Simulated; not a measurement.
## Electronic structure of YbSi$_{2}$Ru$_{2}$ in real space

```
Yb Ru Si
1.0
    -6.19597   -2.06532    4.76010
    -2.06532    6.19597   -4.76010
     2.06532   -6.19597   -4.76010
Yb Ru Si
5 10 10
Direct
  0.40000 0.60000 0.80000
  0.00000 0.00000 0.00000
  0.20000 0.80000 0.40000
  0.80000 0.20000 0.60000
  0.60000 0.40000 0.20000
  0.70000 0.05000 0.15000
  0.30000 0.45000 0.35000
  0.50000 0.25000 0.75000
  0.10000 0.65000 0.95000
  0.90000 0.85000 0.55000
  0.50000 0.75000 0.25000
  0.10000 0.15000 0.45000
  0.30000 0.95000 0.85000
  0.90000 0.35000 0.05000
  0.70000 0.55000 0.65000
  0.80000 0.83141 0.23141
  0.40000 0.23141 0.43141
  0.60000 0.03141 0.83141
  0.20000 0.43141 0.03141
  0.00000 0.63141 0.63141
  0.80000 0.56859 0.96859
  0.40000 0.96859 0.16859
  0.60000 0.76859 0.56859
  0.20000 0.16859 0.76859
  0.00000 0.36859 0.36859
```

Space group I4/mmm; a generated structure, not necessarily the stable one; computed without spin polarisation; no Hubbard U on the f states and no spin–orbit coupling.

The calculation used DFT PBEsol, scalar-relativistic, plane waves, PAW.

The density is the valence pseudo-density of a PAW calculation; it isn't the true density close to the nuclei.

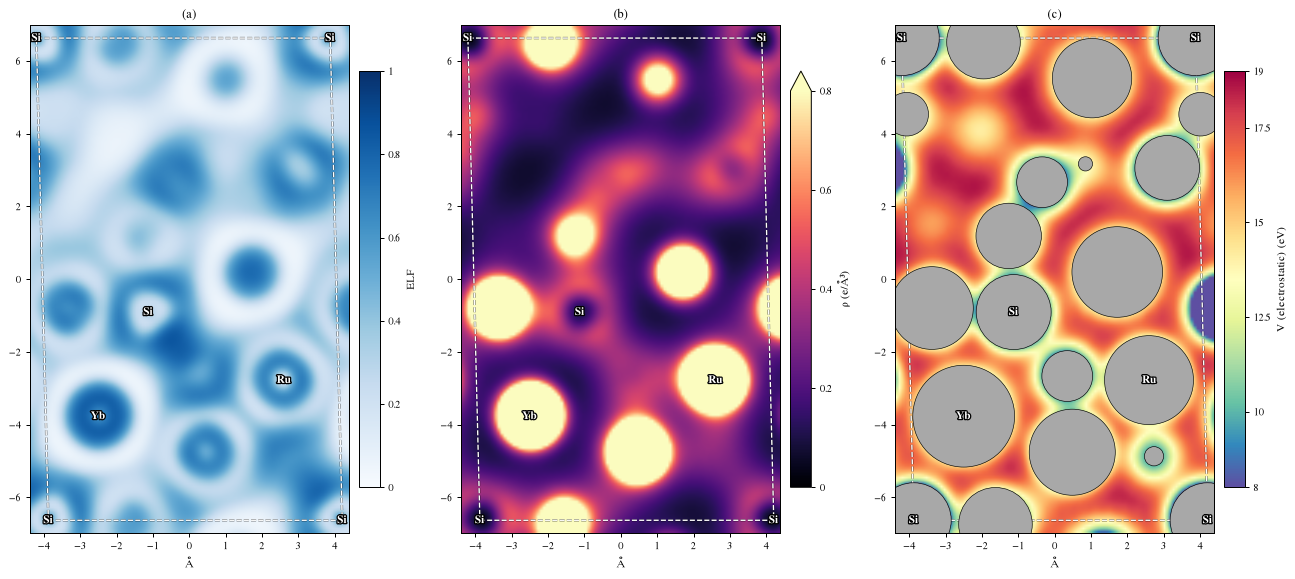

Figure 1. (a) electron localisation function; (b) valence pseudo-density; (c) electrostatic potential energy of an electron on the (101) plane of the calculation cell. Grey discs cover the atomic cores in the potential map.

Interpret the plot.

Answer.
- The plane passes through Yb, Ru and Si nuclei.
- Atoms just off the plane (Yb, 0.6 Å away, Ru, 0.3 Å away and Si, 0.5 Å away) can leave unmarked features too.
- Yb–Si (3.18 Å): the density is about 0.14 e/Å³ at the midpoint; the ELF peaks at about 0.65 in the valence shell of Si, 1.0 Å from its nucleus, and drops to about 0.05 between the two atoms.
- Between the atoms the lowest density in this plane is 0.07 e/Å³.
- The features right at Yb and Ru lie inside the PAW spheres, where the map follows smoothed inner orbitals and isn't to be read closely.
- Outside the cores the potential energy rises away from the atoms and is highest about 1.9 Å from the nearest atoms; its zero is arbitrary.

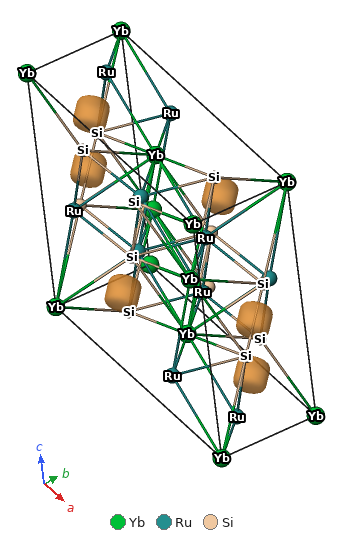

Figure 2. Isosurface of the electron localisation function at 0.75 (orange), seen slightly off an axis. Only the valence region is drawn (cores and ρ < 0.01 e/Å³ removed). Sticks mark near contacts.

Describe the localisation domains.

Answer. The ELF exceeds this value in five regions between bonded Si–Si atoms, counted in one cell of 25 atoms. Any copies at cell faces, edges or corners count once. Along the contacts the grid gives the following. Si–Ru (2.35 Å): the ELF peaks at about 0.70 in the valence shell of Si, 0.9 Å from its nucleus, and is about 0.45 at the midpoint. Si–Si (2.50 Å): the ELF peaks at about 0.85 between the atoms.

Metal or insulator at this level of theory?

Answer. It has no gap at the Fermi level in this calculation.

Run time: the PBEsol single point behind this (25 atoms in its input) took 11 s of wall time on 8 threads of Arm Neoverse V2, with a peak memory of 2.2 GiB. Command: `dft run input.yaml --threads 8 --pin off --max-ram 14336MiB --backend cpu --events-out ev --progress --plain --runs-dir out`. The host was shared with other jobs. The program was a development build.
